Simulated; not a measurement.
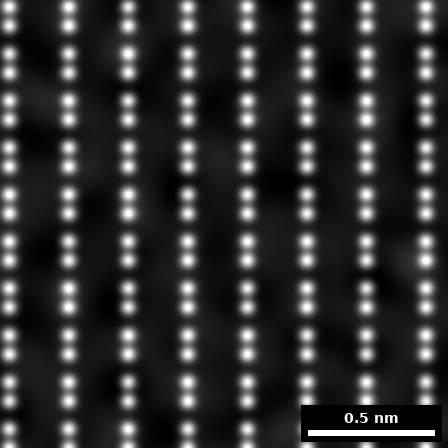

HAADF-like image of Si (Cmce, No. 64) along [010]. Simulation: incoherent imaging, intensity Z^1.7 per atom, probe width 0.50 Å, thin sample. The speckle of an amorphous layer was added. Structure used: the end point of a relaxation with DFT PBE, scalar-relativistic, plane waves, PAW; the starting structure was generated, so it need not be a known form of this composition.

### Describe what the image shows.

The columns repeat on a rectangular net of 1.87 × 2.38 Å (plane group p2mm). All columns are alike (Si). The shortest distance between visible columns is 0.76 Å in projection. Along the beam the structure repeats every 7.63 Å (by the cell; the image doesn't show it).

Timing: the PBE cell relaxation behind this (4 atoms in its input) needed 2.3 min on one thread (processor not recorded). The program was a development build.
